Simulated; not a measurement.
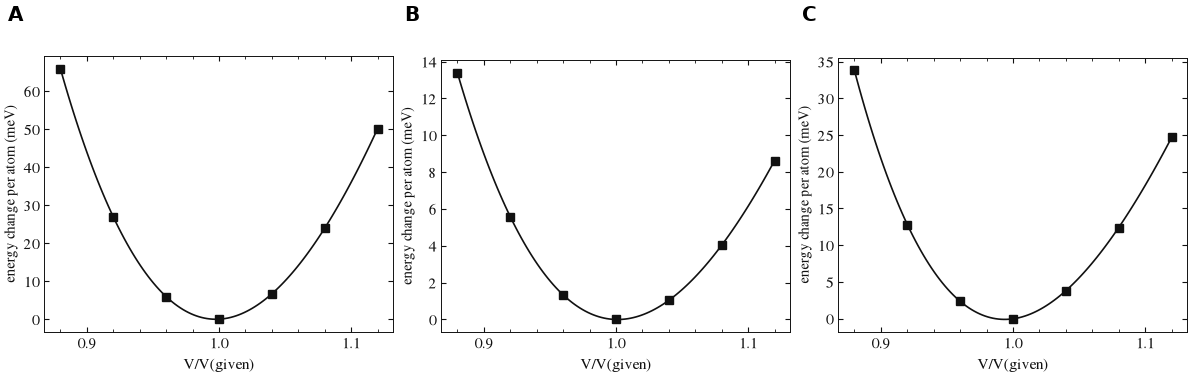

Each panel shows the energy change per atom against V/V(given) for one of these solids: Ga, C2/c (No. 15), 21.9 Å³/atom; K, P6_3/mmc (No. 194), 75.9 Å³/atom; Lu, Im-3m (No. 229), 30.2 Å³/atom.

How it was computed, with an electronic-structure code: plane-wave DFT, scalar-relativistic PAW made under PBE with cores redone for the functional, no dispersion; the given relaxed cell is scaled uniformly, energy at zero smearing counts from the unscaled cell, pressure at the given Fermi-Dirac smearing is positive in compression. Level: BLYP, no spin polarisation.

Q: Which panel belongs to which solid?

A: A is Lu (energy change per atom from 0.00 meV to 65.98 meV, V0 30.16 Å³/atom, B0 42 GPa); B is K (energy change per atom from 0.00 meV to 13.41 meV, V0 75.97 Å³/atom, B0 3.12 GPa); C is Ga (energy change per atom from 0.00 meV to 33.86 meV, V0 21.76 Å³/atom, B0 29.3 GPa).

For Ga, limits of the calculation: bonds stretch with the cell, so the curve is stiffer than the relaxed crystal.

Time and hardware: 21 timed runs behind this (BLYP equation of state) took 1.3 to 9.7 s of wall time each (median 4.1 s), on 2 threads of Arm Neoverse V1 or Arm Neoverse V2 (where recorded). Some hosts were shared with other jobs. The program was a development build.
